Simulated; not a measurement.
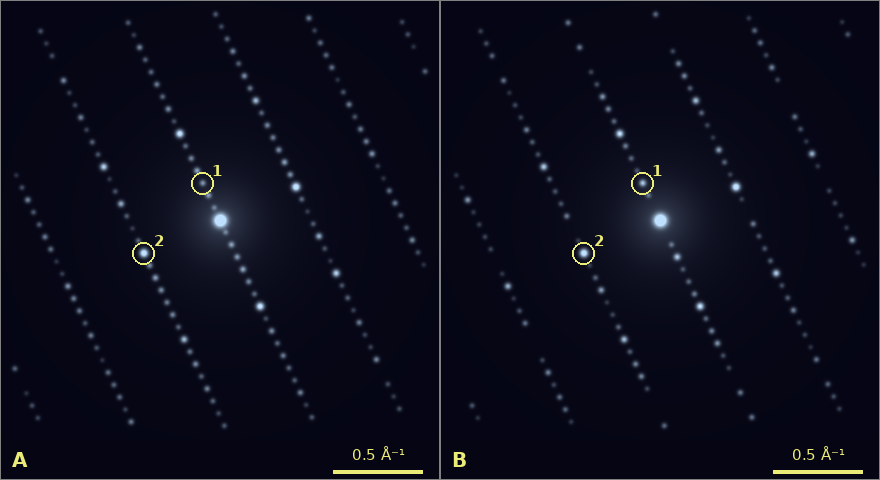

Kinematic electron diffraction patterns (120 kV, B = 0.5 Å², same scale) along [110] of the run's own cell, for the start and the end of one relaxation of Bi4Se3 with the program, DFT, PAW plane waves, pbesol. k mesh 5×5×2. The start is a generated model structure, and the relaxation ends in the nearest stationary point of its symmetry, not necessarily the ground state. Spot 1 is 0 0 -3 and spot 2 is -1 1 0 in both.

Start structure:

```yaml
crystal:
  lattice:
    - [2.07492, 3.76439, -0.01144]
    - [-2.17433, 3.82179, 0.04155]
    - [-0.13366, -2.47401, 12.93983]
  atoms:
    - { symbol: Bi, position: [0.05867, 0.19214, 0.44292] }
    - { symbol: Bi, position: [0.87237, 0.85754, 0.57623] }
    - { symbol: Bi, position: [0.33301, 0.27223, 0.85710] }
    - { symbol: Bi, position: [0.69941, 0.61429, 0.13421] }
    - { symbol: Se, position: [0.01536, 0.02651, 0.01030] }
    - { symbol: Se, position: [0.46250, 0.37363, 0.28951] }
    - { symbol: Se, position: [0.56090, 0.58049, 0.68348] }
```

Which pattern belongs to the start structure, and which to the relaxed one?

A is the start: its cell gives d(1) = 4.315 Å, d(2) = 2.124 Å and an angle of 88.6°. The spot positions hardly differ, so the intensities decide: those computed from the start structure match A, and B is the relaxed structure.

Name reflections whose intensity changes strongly on relaxation.

2 -2 -4, 1 -1 -12, 0 0 13 fade out of sight; 1 -1 4 goes from 16 to 1.2 % of the strongest spot; 0 0 4 goes from 13 to 1.1 % of the strongest spot; 1 -1 -2 goes from 12 to 2.3 % of the strongest spot.

What did the relaxation do to the structure and the energy?

The cell was held fixed; with the mean shift removed, the atoms moved by up to 0.82 Å relative to the cell; the space group stayed P1 (No. 1); the free energy fell by 300 meV an atom.

The run behind this (7 atoms in its input) took 4.2 min on 2 threads of Arm Neoverse N1, with a peak memory of 0.69 GiB. The command was `dft run input.yaml --threads 2 --pin off --max-ram 2560MiB --backend cpu --events-out ev --progress --plain --runs-dir out`. The host was shared, so the time is rough. The program was a development build.
